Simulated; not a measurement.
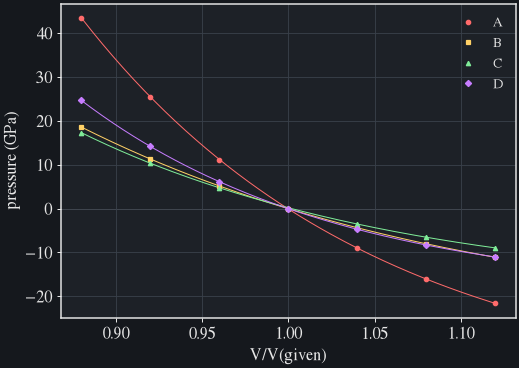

The plot gives the computed pressure against V/V(given), with one curve for each element, for Ag, Ni, Si and Ti (all in space group Im-3m (No. 229)). The labels are replaced by letters.

Calculation: plane-wave DFT, scalar-relativistic PAW made under PBE with cores redone for the functional, no dispersion; the given relaxed cell is scaled uniformly, energy at zero smearing counts from the unscaled cell, pressure at the given Fermi-Dirac smearing is positive in compression. Level: LDA, no spin polarisation.

```json
{"setting": "wave cutoff", "value": "420 eV"}
{"setting": "smearing width", "value": "0.1 eV"}
```

**Which letter stands for which compound?**

A: Ni; B: Ti; C: Si; D: Ag.

Limits of the calculation: held non-magnetic: a magnetic state may lie lower (Ni).

Cost: 28 timed runs behind this took 0.52 to 2.1 s of wall time each (median 0.82 s), on 2 threads of Arm Neoverse N1 or Arm Neoverse V2 (where recorded). Some hosts were shared, so the times are rough. The program was a development build.
